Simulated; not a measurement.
System: Rb (space group Fm-3m).

Computed with an electronic-structure code: plane-wave DFT, scalar-relativistic PAW made under PBE with cores redone for the functional, no dispersion; the given relaxed cell is scaled uniformly, energy at zero smearing counts from the unscaled cell, pressure at the given Fermi-Dirac smearing is positive in compression. All runs: no spin polarisation.

| setting | value |
| --- | --- |
| wave cutoff | 420 eV |
| smearing width | 0.1 eV |
| k mesh | 9×9×9 |

V(given) differs: revPBE 99.71 Å³/atom, LDA 78.39 Å³/atom.

Predict the pressure against V/V(given), with one curve for each functional. The cases: revPBE; LDA.

The fitted equilibrium volumes, smallest first, are LDA 77.61, revPBE 99.31 Å³/atom. The fitted bulk moduli, smallest first, are revPBE 2.37, LDA 3.55 GPa. For revPBE, the pressure falls from 0.38 GPa at V/V(given) 0.88 to −0.21 GPa at 1.12, and changes sign near 1.00. For LDA, the pressure falls from 0.53 GPa at V/V(given) 0.88 to −0.34 GPa at 1.12, and changes sign near 0.99.

revPBE:
```json
{"V/V(given)": "0.88", "pressure (GPa)": "0.38"}
{"V/V(given)": "0.92", "pressure (GPa)": "0.23"}
{"V/V(given)": "0.96", "pressure (GPa)": "0.10"}
{"V/V(given)": "1.00", "pressure (GPa)": "0.00"}
{"V/V(given)": "1.04", "pressure (GPa)": "-0.08"}
{"V/V(given)": "1.08", "pressure (GPa)": "-0.15"}
{"V/V(given)": "1.12", "pressure (GPa)": "-0.21"}
```

LDA:
```json
{"V/V(given)": "0.88", "pressure (GPa)": "0.53"}
{"V/V(given)": "0.92", "pressure (GPa)": "0.31"}
{"V/V(given)": "0.96", "pressure (GPa)": "0.13"}
{"V/V(given)": "1.00", "pressure (GPa)": "-0.03"}
{"V/V(given)": "1.04", "pressure (GPa)": "-0.15"}
{"V/V(given)": "1.08", "pressure (GPa)": "-0.25"}
{"V/V(given)": "1.12", "pressure (GPa)": "-0.34"}
```

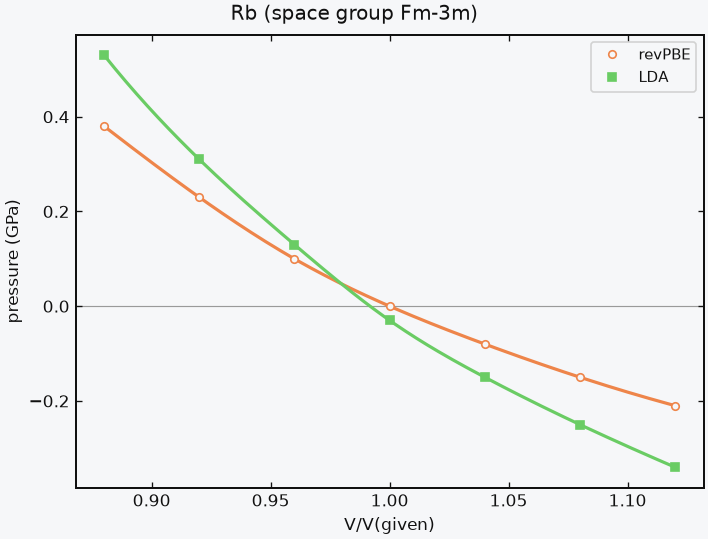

Cost: 14 timed runs behind this needed 0.72 to 1.3 s of wall time each (median 0.83 s), on 2 threads of Arm Neoverse V2 (where recorded). Some hosts were shared with other jobs. The program was a development build.
